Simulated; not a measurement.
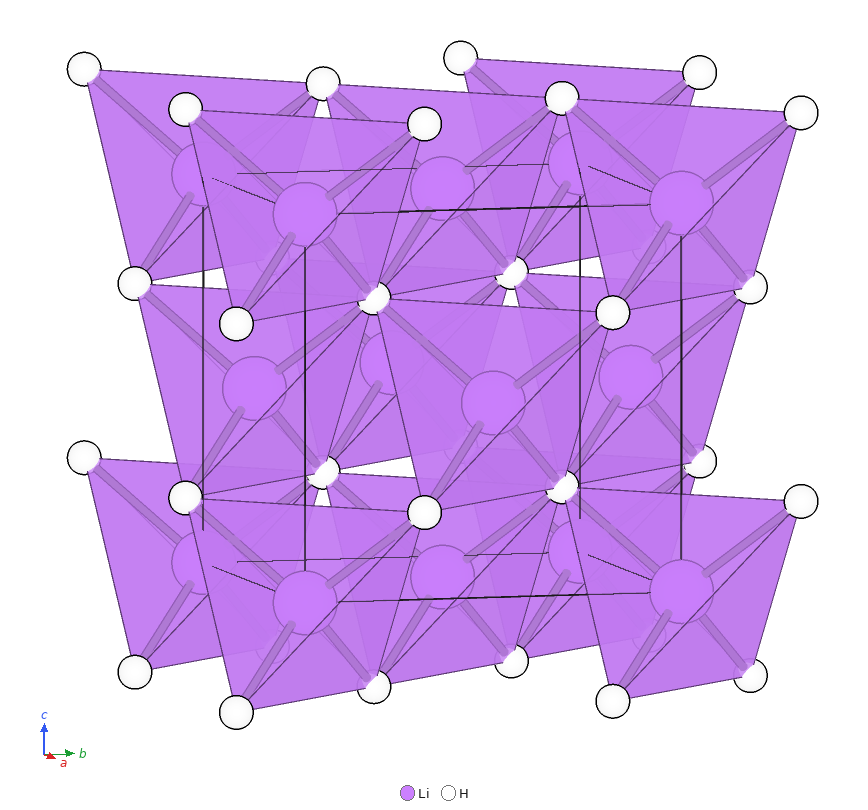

The image is a polyhedral drawing of a crystal, viewed slightly off an axis. The lines enclose the drawn cell (a repeat of the simulation cell); boundary atoms appear with their images. Some atoms of the next cells are drawn as well.

LiH, a = 4.290 Å, b = 4.290 Å, c = 4.290 Å, α = 90.00°, β = 90.00°, γ = 90.50°. Strictly the space group is Imm2 (No. 44, within 0.01 Å). It is a distorted form of a face-centred cubic structure, space group F-43m (No. 216) within 0.25 Å: zinc blende (sphalerite type). Source of the structure: a structure type filled with these elements by a generator (whether the compound takes this form wasn't checked). The cell was then strained or its atoms displaced on purpose. It was run through an electronic-structure code as a DFT input.

This one geometry was computed with an electronic-structure code (DFT, plane waves, PAW) at three levels of theory: r2SCAN, PBE and HSE06. It was relaxed with r2SCAN and then strained.

> How does the band gap change with the level of theory?

PBE: a gap of 4.18 eV, indirect; r2SCAN: a gap of 4.70 eV, indirect; HSE06: a gap of 5.23 eV, indirect.

> Collect the results in a table.

| level | cutoff (eV) | k-mesh of the run's cell | gap (eV) | pressure (GPa) |
| --- | --- | --- | --- | --- |
| r2SCAN | 500 | 10×10×10 | 4.70 | 0.0 |
| PBE | 420 | 10×10×10 | 4.18 | -0.1 |
| HSE06 | 420 | 8×8×8 | 5.23 | -0.3 |

Gaps are taken on the k-mesh, the band path or extra points of each run.

Wall times with 2 atoms in the input: PBE single point, 1 s; r2SCAN single point, 1.9 s; HSE06 single point, 16 s. They ran on 4 threads (processor not recorded). Each time covers all that its run computed. The program was a development build.
